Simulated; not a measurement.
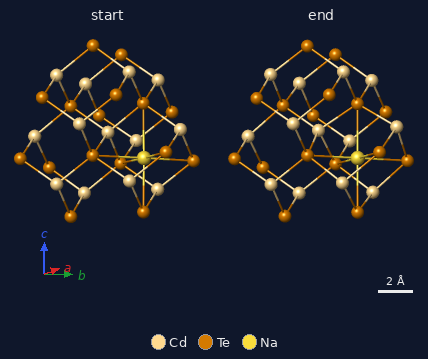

The structure of a defect cell of composition Cd₃₂Te₃₂Na before (left) and after (right) a relaxation, at one scale.

Style: ball-and-stick. Shown: the atoms within 5.8 Å of the atom that moves most (axes of the cell of the calculation (origin shifted)), from a free direction.

All numbers below come from DFT, PBEsol, PAW, plane waves. Settings: plane-wave cutoff 420 eV; k-point mesh 1 × 1 × 1; mesh shifted by (0.25, 0.25, 0.25); collinear spin; atoms relaxed in a fixed cell; force threshold 0.03 eV/Å; at most 80 steps.

**Summarise the run.**

The energy falls by 0.577 eV per cell of the calculation in 3 geometry steps. Largest force component: 0.84 eV/Å at the start, 0.0082 eV/Å at the end. The atom that moves furthest is a Cd atom (0.25 Å roughly along [−1 −1 1]). By element the largest moves are Cd 0.25 Å, Te 0.17 Å, Na 0.03 Å. The lattice vectors keep their values. Some distances before and after: Cd–Na 2.794 → 3.030 Å, Cd–Te 2.756 → 2.879 Å, Cd–Te 2.851 → 2.730 Å, Cd–Te 2.771 → 2.873 Å. Bond angles that change, for instance: Cd–Te–Cd 108.0° → 118.5°, Cd–Te–Cd 108.7° → 118.5°, Te–Cd–Te 111.7° → 104.6°. The program noted that the starting moments weren't kept. Cost: 20 s on 1 × NVIDIA GB300 Max-Q with 8 threads of Arm Neoverse-V2, peak memory 2.7 GiB.
